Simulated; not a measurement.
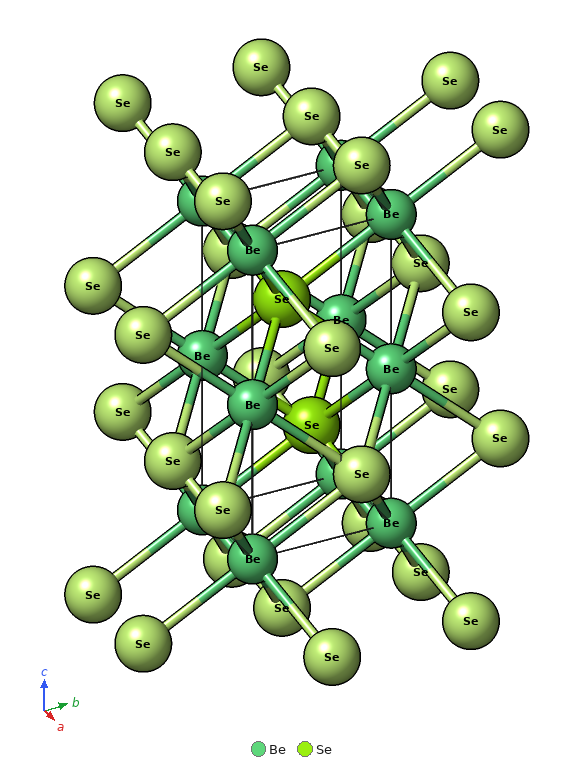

Crystal structure, ball-and-stick style, seen slightly off an axis. Atoms at the boundary of the conventional unit cell (the box) are drawn once for each face, edge or corner they touch. Every bond is drawn to its end, so some atoms lie outside the box, in fainter colours. Cell: a = 3.59 Å, b = 3.59 Å, c = 5.86 Å, α = 90.00°, β = 90.00°, γ = 120.00°.

Note that this is a generated cell, made by putting these elements into a known structure type (the compound may or may not exist in this form), and that it hasn't been relaxed. It went into a calculation with the program.

Explain the picture.

Answer. Chemical formula BeSe. Its lattice is primitive hexagonal, its space group P6_3/mmc (No. 194). Among the common structure types it is nickel arsenide (NiAs) type. It has 4 atoms to the cell (2 Be, 2 Se). Each Be atom has six Se in an octahedral arrangement at about 2.5 Å around it. Each Se atom is coordinated by six Be in a distorted trigonal prismatic arrangement at about 2.5 Å. The bonds build a three-dimensional framework.

All computed values are from the program, DFT, PAW plane waves, PBE. Settings: E_cut = 420 eV, k-point mesh 8×8×5, cold smearing of 0.02 eV, no spin polarisation.

Does it come out as a metal, or with a gap?

Answer. A semiconductor at this level, with a gap of 0.76 eV on the k-mesh.

How charged are the atoms, by the Bader scheme?

Answer. Be +1.52 e; Se -1.52 e.

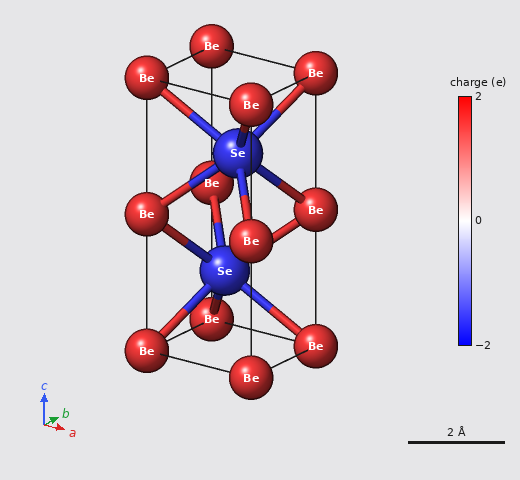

The atoms coloured by those charges. The run's cell of 4 atoms is drawn.

Do the forces and the stress vanish for this geometry?

Answer. No. All forces vanish to within 0.01 eV/Å. The pressure is -6.8 GPa, so the cell would contract. The stress isn't hydrostatic: its largest component is 10.0 GPa in size.

Timing: the run behind this (4 atoms in its input) took 20 s of wall time on one thread (processor not recorded). The program was a development build.
